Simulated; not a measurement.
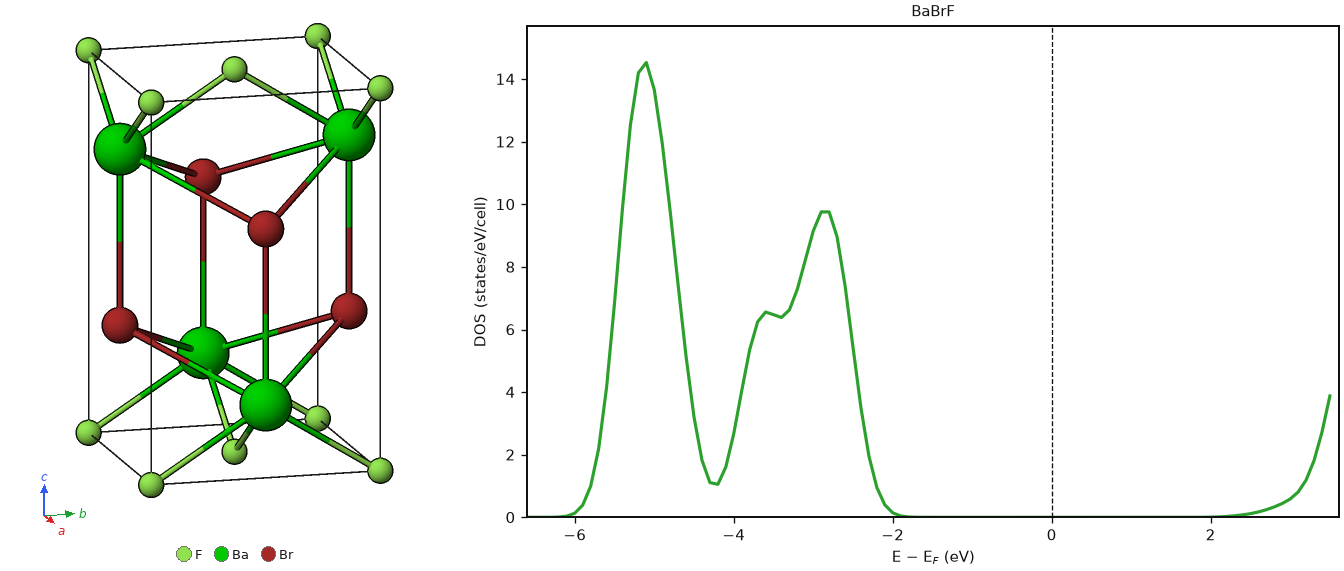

Density of states, beside the structure. Energies are counted from the Fermi level. The DOS curve is built from the levels of the k mesh with Gaussians 0.55 eV wide, which also blur the band edges; ripples of that width can come from the mesh.

Input of the run:

```
crystal:
  lattice:
    - [4.5229676035, 0.0, 0.0]
    - [0.0, 4.5229676035, 0.0]
    - [0.0, 0.0, 7.4791023156]
  atoms:
    - { symbol: F, position: [0.5, 0.5, 0.0] }
    - { symbol: F, position: [0.0, 0.0, 0.0] }
    - { symbol: Ba, position: [0.5, 0.0, 0.8097106727] }
    - { symbol: Ba, position: [0.0, 0.5, 0.1902893273] }
    - { symbol: Br, position: [0.5, 0.0, 0.3492974933] }
    - { symbol: Br, position: [0.0, 0.5, 0.6507025067] }
kpoints:
  mp_grid: { grid: [6, 6, 4] }
  band_path:
    path:
      - [[0.0, 0.0, 0.0], [-1.084316004816e-51, 0.5, 0.0], [0.5, 0.5, 0.0], [0.0, 0.0, 0.0], [0.0, 0.0, 0.5], [-1.084316004816e-51, 0.5, 0.5], [0.5, 0.5, 0.5], [0.0, 0.0, 0.5]]
      - [[-1.084316004816e-51, 0.5, 0.0], [-1.084316004816e-51, 0.5, 0.5]]
      - [[0.5, 0.5, 0.0], [0.5, 0.5, 0.5]]
    npoints: 10
hamiltonian:
  xc: pbe
scf:
  occupations: { method: fermi_dirac, width: 0.02 }
  n_extra_bands: 5
output:
  forces: true
  stress: true
  eigenvalues: true
```

System: BaBrF, space group P4/nmm, 6 atoms in the cell, relaxed with r2SCAN.

Method: PBE, built-in PAW set, no spin polarisation, no spin-orbit coupling, 6×6×4 k mesh, 420 eV cutoff.

Q: Metal or insulator, going by the density of states?

A: There is a gap; over the k points computed it is 4.89 eV (direct to within 0.02 eV).

Q: Where is the tallest peak of the filled states in the window?

A: Within the window shown, the tallest peak of the filled states lies 2.6 eV under the valence-band top, at about 15 states per eV and cell.

Spin-orbit coupling is left out, which matters for Br. LDA, GGA and most meta-GGA functionals understate gaps. The cell was built by a generator and needn't be a form met in nature.

Time and hardware: the PBE band structure behind this (6 atoms in its input) took 5.3 s of wall time on 4 threads of Arm Neoverse V1. The command was `dft run input.yaml --threads 4 --pin off --max-ram 7372MiB --backend cpu --events-out ev --progress --plain --runs-dir out`. The host was shared with other jobs. The program was a development build.
